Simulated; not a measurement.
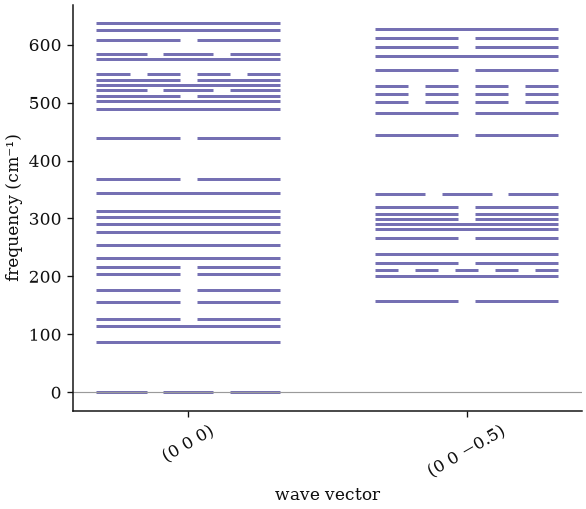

The figure shows the phonon frequencies at several wave vectors (in fractions of the reciprocal vectors of the given cell) for BeS, space group Pbam (No. 55) (cell built by us, not taken from a database). Imaginary frequencies are drawn as negative.

Structure:
```xyz
16
Lattice="5.7318 0.0000 0.0000 0.0000 11.9585 0.0000 0.0000 0.0000 3.4542" Properties=species:S:1:pos:R:3 pbc="T T T"
Be    4.7967    7.9748    0.0000
Be    1.9308    9.9629    0.0000
Be    4.8086   10.9005    1.7271
Be    1.9427    7.0372    1.7271
Be    0.9351    3.9837    0.0000
Be    3.8010    1.9956    0.0000
Be    0.9232    1.0580    1.7271
Be    3.7891    4.9213    1.7271
S     4.0596    9.9659    0.0000
S     1.1937    7.9718    0.0000
S     4.0703    7.0287    1.7271
S     1.2044   10.9090    1.7271
S     1.6722    1.9926    0.0000
S     4.5381    3.9866    0.0000
S     1.6615    4.9298    1.7271
S     4.5274    1.0495    1.7271
```

Calculation: harmonic phonon frequencies at the irreducible points of a q mesh with atoms at rest in the given cell, q in fractions of the reciprocal cell vectors, no long-range term at q = 0, imaginary frequencies are negative, the first points where there are many; plane waves with PAW datasets. Level: PBE, no spin polarisation.

| setting | value |
| --- | --- |
| wave cutoff | 420 eV |
| k mesh | 4×2×8 |
| occupations | fixed |
| pressure | 0 GPa |
| phonon method | linear response |
| q mesh | 1×1×2 |

### What do the frequencies say about stability?

No frequency is imaginary, so the structure is stable to these displacements at the wave vectors computed.

### Where does the highest mode lie?

The highest mode among the wave vectors computed lies at 637.1 cm⁻¹, at (0 0 0) (at the zone centre itself the field of polar modes is left out).

Limits of the calculation: response not fully shown to be converged on the k mesh.

The PBE phonon run behind this needed 13 min on one thread of Intel Xeon 6975P-C (Granite Rapids), with a peak memory of 2.2 GiB. Command: `dft run input.yaml --threads 1 --pin off --max-ram 2560MiB --backend cpu --events-out ev --progress --plain --runs-dir out`. The host was shared, and the program was a development build.
